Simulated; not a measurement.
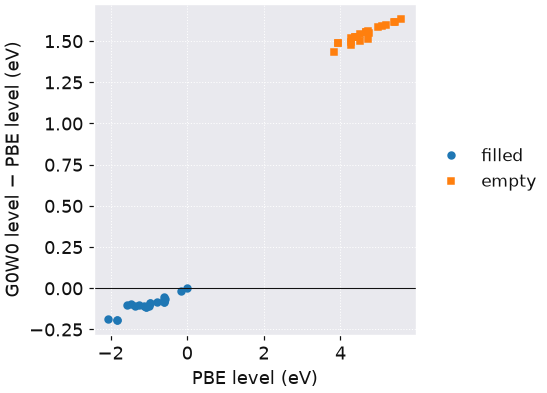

Change of each level from PBE to G0W0 against its PBE energy, both sets counted from their own valence top.

System: fluorite-type HfO₂, space group Fm-3m (No. 225), 3 atoms in the primitive cell, relaxed with r2SCAN; cubic a = 5.058 Å. Starting point: PBE, norm-conserving set, no spin polarisation, no spin-orbit coupling, 6×6×6 k mesh, 1240 eV cutoff, fixed occupations. Many-body step: G0W0 with empty bands 177, screening cutoff 180 eV and frequency treatment contour deformation.

### By how much does the gap open?

Over the k points that were corrected, the smallest gap goes from 3.84 eV in PBE (direct at X) to 5.27 eV in G0W0 (direct at X), a change of +1.43 eV (+37 %).

### Is the valence band stretched or squeezed?

Down to 2.1 eV under the top, the filled levels drop by about 0.08 eV more for each eV of depth, so the valence band is stretched by about 8 %.

### What are the quasiparticle weights at the band edges?

The quasiparticle weight (renormalisation factor) lies between 0.76 and 0.82 for the top filled and first empty levels.

```csv
k point,PBE direct gap (eV),G0W0 direct gap (eV)
X,3.84,5.27
Γ,4.55,6.12
L,6.51,8.26
```

Spin-orbit coupling is left out, which matters for Hf. The usual form of HfO2 is monoclinic (baddeleyite). Bands, cutoffs and mesh are finite, so these values aren't at the basis limit.

Timing: the run behind this (3 atoms in its input) needed 23 s of wall time on one NVIDIA H100 GPU, with 2 threads of AMD EPYC 7R13 (Zen 3). The host was shared, so the time is rough. The program was a development build.
